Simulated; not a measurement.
```yaml
crystal:
  lattice:
    - [5.47717, 0.00000, 0.00000]
    - [0.00000, 9.29219, 0.00000]
    - [0.00000, 0.00000, 5.05882]
  atoms:
    - { symbol: Be, position: [0.00000, 0.25000, 0.36051] }
    - { symbol: Be, position: [0.50000, 0.75000, 0.36051] }
    - { symbol: Be, position: [0.00000, 0.75000, 0.63949] }
    - { symbol: Be, position: [0.50000, 0.25000, 0.63949] }
    - { symbol: Be, position: [0.00000, 0.00000, 0.00000] }
    - { symbol: Be, position: [0.50000, 0.50000, 0.00000] }
    - { symbol: Be, position: [0.00000, 0.50000, 0.00000] }
    - { symbol: Be, position: [0.50000, 0.00000, 0.00000] }
    - { symbol: H, position: [0.25000, 0.25000, 0.50000] }
    - { symbol: H, position: [0.75000, 0.75000, 0.50000] }
    - { symbol: H, position: [0.25000, 0.75000, 0.50000] }
    - { symbol: H, position: [0.75000, 0.25000, 0.50000] }
    - { symbol: H, position: [0.00000, 0.12176, 0.20903] }
    - { symbol: H, position: [0.50000, 0.62176, 0.20903] }
    - { symbol: H, position: [0.00000, 0.37824, 0.20903] }
    - { symbol: H, position: [0.50000, 0.87824, 0.20903] }
    - { symbol: H, position: [0.00000, 0.87824, 0.79097] }
    - { symbol: H, position: [0.50000, 0.37824, 0.79097] }
    - { symbol: H, position: [0.00000, 0.62176, 0.79097] }
    - { symbol: H, position: [0.50000, 0.12176, 0.79097] }
    - { symbol: H, position: [0.25000, 0.00000, 0.00000] }
    - { symbol: H, position: [0.75000, 0.50000, 0.00000] }
    - { symbol: H, position: [0.25000, 0.50000, 0.00000] }
    - { symbol: H, position: [0.75000, 0.00000, 0.00000] }
```

Space group Cmme; a structure generated by program, which may or may not match a known phase.

Computed with an electronic-structure code, DFT PBE, scalar-relativistic, plane waves, PAW.

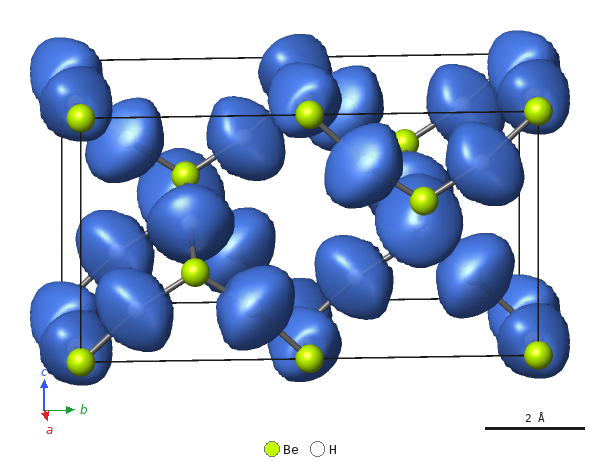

BeH₂. Isosurface of the ELF at 0.9 (blue), seen at an oblique angle. Only the valence region is drawn (cores and ρ < 0.01 e/Å³ removed). Sticks mark near contacts.

Core electrons are frozen (PAW), and the valence fields are smoothed inside the atomic spheres.

### Identify the bonds, lone pairs and shells in this picture.

The surface consists of 16 regions around hydrogen nuclei, counted in one cell of 24 atoms. Regions shared between cells count once. Along the contacts the grid gives the following. Be–H (1.37 Å): the ELF climbs to about 1 towards the hydrogen. Be–H (1.42 Å): the ELF peaks at about 1 in the valence shell of H, 0.4 Å from its nucleus, and is about 1 at the midpoint.

Time and hardware: the PBE single point behind this (12 atoms in its input) took 40 s of wall time on one thread of Arm Neoverse V1, with a peak memory of 0.58 GiB. The command was `dft run input.yaml --threads 1 --pin off --max-ram 2560MiB --backend cpu --events-out ev --progress --plain --runs-dir out`. The host was shared, and the program was a development build.
